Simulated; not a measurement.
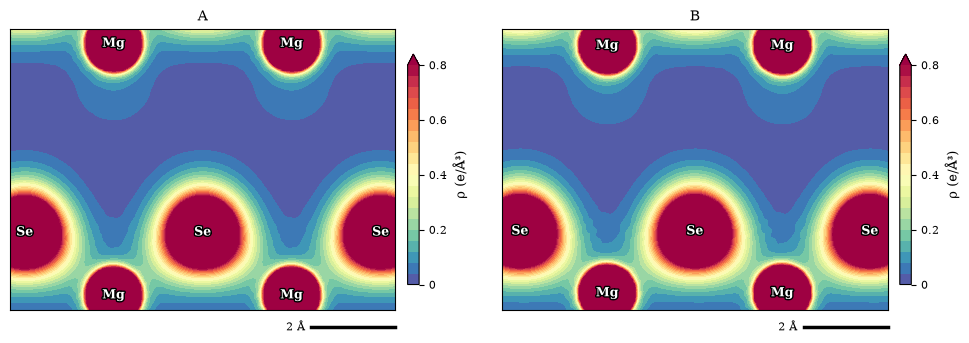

MgSe. The valence charge density (pseudo) of two cells that differ in size, on the (011̄) plane of each (indices in the axes of the calculation cell), at one length scale and on one colour scale: A has 26.9 Å³ an atom and B 25.6.

All numbers below come from DFT, PBE, PAW with the program's default frozen-core files, scalar-relativistic.

The larger cell:

```cif
data_structure
_symmetry_space_group_name_H-M 'P 1'
_symmetry_Int_Tables_number 1
_cell_length_a 4.2397
_cell_length_b 4.2397
_cell_length_c 4.2397
_cell_angle_alpha 60.000
_cell_angle_beta 60.000
_cell_angle_gamma 60.000
_cell_volume 53.89
loop_
_atom_site_label
_atom_site_type_symbol
_atom_site_fract_x
_atom_site_fract_y
_atom_site_fract_z
_atom_site_occupancy
Mg1 Mg 0.00000 0.00000 0.00000 1
Se1 Se 0.25000 0.25000 0.25000 1
```

The smaller cell: a = 4.168 Å, b = 4.168 Å, c = 4.168 Å, α = 60.00°, β = 60.00°, γ = 60.00°.

Q: What changes from the larger cell to the smaller?

A: From the larger cell to the smaller, Mg–Se goes from 2.60 to 2.55 Å, and the density at its midpoint from 0.33 to 0.36 e/Å³; the pressure goes from 0.0 to 2.5 GPa; the Kohn–Sham gap goes from 2.5 eV to 2.8 eV.

Timing: of two timed runs behind this (inputs of 2 atoms), the shorter needed 5.2 s of wall time and the longer 19 s, on one thread of Arm Neoverse V2. Launch command: `dft run input.yaml --threads 1 --pin off --max-ram 2048MiB --backend cpu --events-out ev --progress --plain --runs-dir out`. The hosts were shared with other jobs. The program was a development build.
